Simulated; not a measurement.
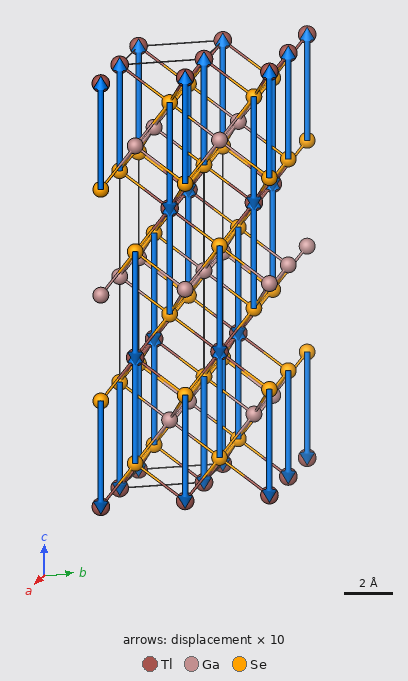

A relaxation of a crystal of TlGaSe2 (a generated structure, set up in R-3m). The starting structure is drawn; blue arrows show the displacements (the part carried along by the change of the cell is left out), magnified 10 times.

A ball-and-stick model of the conventional cell (3 times the calculation's cell), repeated 2 × 2 × 1 with one cell outlined, seen slightly off an axis. Lengths and directions refer to the drawn axes.

These are results of an electronic-structure code, DFT, PBE, plane waves, PAW, not measurements. Set-up: plane-wave cutoff 420 eV; k-point mesh 8 × 8 × 8; occupations fermi dirac; smearing width 0.02 eV; no spin polarisation; cell and atoms relaxed; force threshold 0.005 eV/Å.

Question: Describe the change and its energy.

Answer: The largest moves relative to the cell, 0.49 Å, are those of Se atoms. Tl and Ga stay in place. Cell: a = b 3.722 → 3.886 Å (+4.4 %), c 18.235 → 23.057 Å (+26.4 %). Volume +37.8 %. Among the contacts that change: Se–Tl 2.632 → 3.294 Å, Ga–Se 2.632 → 2.661 Å. Bond angles that change, for instance: Tl–Se–Tl 90.0° → 72.3°, Se–Tl–Se 90.0° → 107.7°, Se–Tl–Se 90.0° → 72.3°. The space group stays R-3m (No. 166). After 11 accepted moves (13 points after the start) the energy has fallen by 682 meV per atom. Largest force component: 2.6 eV/Å at the start, under 0.0001 eV/Å at the end. Pressure: 32.16 GPa at the start and 0.00 GPa at the end. At 2 points the geometry stayed and the basis and grid were re-selected for the new cell (energy shift of 13.4 meV per atom at most each time).

The PBE relaxation behind this (4 atoms in its input) took 2.3 min (wall time) on 2 threads of Arm Neoverse N1. The command was `dft run input.yaml --threads 2 --pin off --max-ram 2211MiB --backend cpu --events-out ev --progress --plain --runs-dir out`. The host was shared, and the program was a development build.
